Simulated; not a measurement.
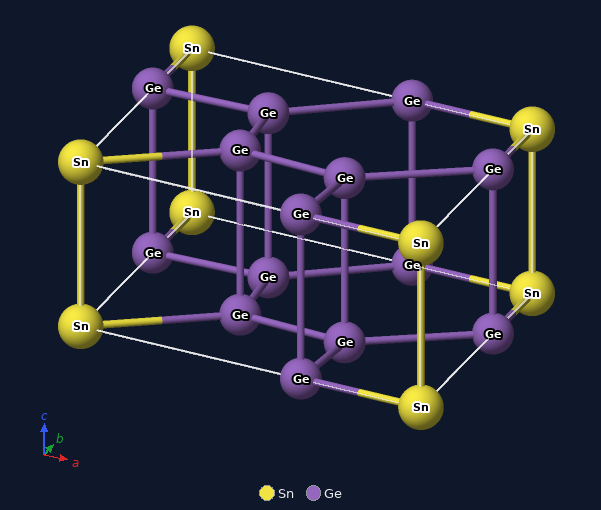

The figure gives a ball-and-stick picture of the atoms, viewed slightly off an axis. One conventional unit cell is outlined, and atoms on its boundary appear in each equivalent place. Cell: a = 7.90 Å, b = 7.90 Å, c = 2.85 Å, α = 90.00°, β = 90.00°, γ = 120.00°.

Provenance: a random cell made by a generator, so it need not be a real form of the compound. Earlier steps of the study may have refined or changed the cell and positions. A calculation with the program used it as input.

Characterise what is shown.

Answer. Formula: SnGe$_{5}$. The space group is P-62m (No. 189); the lattice is primitive hexagonal. The cell holds 6 atoms (1 Sn, 5 Ge), Z = 1. Within bonding distance, the neighbour counts come to Sn 5 and Ge 5.

Electronic-structure method: unnamed code, DFT PBE, scalar-relativistic, plane waves, PAW. Parameters: plane waves up to 420 eV, 6×6×14 k-mesh, Gaussian smearing of 0.1 eV, no spin polarisation.

Predict the gap.

Answer. No gap: in this calculation bands cross the Fermi level.

How charged are the atoms, by the Bader scheme?

Answer. Sn +0.21 e; Ge -0.06 to -0.01 e.

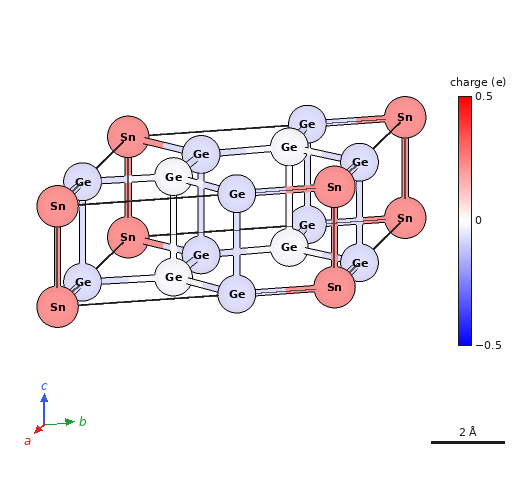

The atoms coloured by those charges. The run's cell of 6 atoms is drawn.

Does the calculation find this structure at rest?

Answer. Yes. All forces vanish to within 0.01 eV/Å. The pressure is 0.0 GPa, close to zero.

The PBE single point behind this (6 atoms in its input) needed 3.5 min of wall time on one thread of Intel Xeon Platinum 8259CL (Skylake/Cascade Lake), with a peak memory of 0.95 GiB. The command was `dft run input.yaml --threads 1 --pin off --max-ram 2560MiB --backend cpu --events-out ev --progress --plain --runs-dir out`. The host was shared, and the program was a development build.
